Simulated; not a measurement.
Structure data:

```
La
1.0
     3.77270    0.00000    0.00000
    -1.88635    3.26725    0.00000
     0.00000    0.00000   12.11270
La
4
Direct
  0.00000 0.00000 0.00000
  0.00000 0.00000 0.50000
  0.33333 0.66667 0.75000
  0.66667 0.33333 0.25000
```

Work out the structure from the coordinates.

Answer. The element is lanthanum. Space group P6_3/mmc (No. 194), lattice primitive hexagonal. Its structure type: double hexagonal close-packed (α-La type). The cell holds four atoms. La is coordinated by twelve La at 3.73 to 3.77 Å. The bonds build a three-dimensional framework.

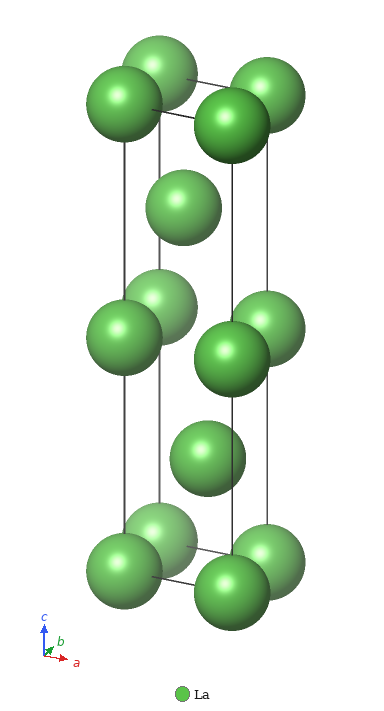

Spheres-only representation of a periodic structure, projected slightly off an axis. Thin lines show the conventional unit cell, with boundary atoms drawn in all their periodic places.

It derives from a structure as deposited in the Crystallography Open Database. Earlier steps of the study may have refined or changed the cell and positions. It was run through an electronic-structure code as a DFT input.
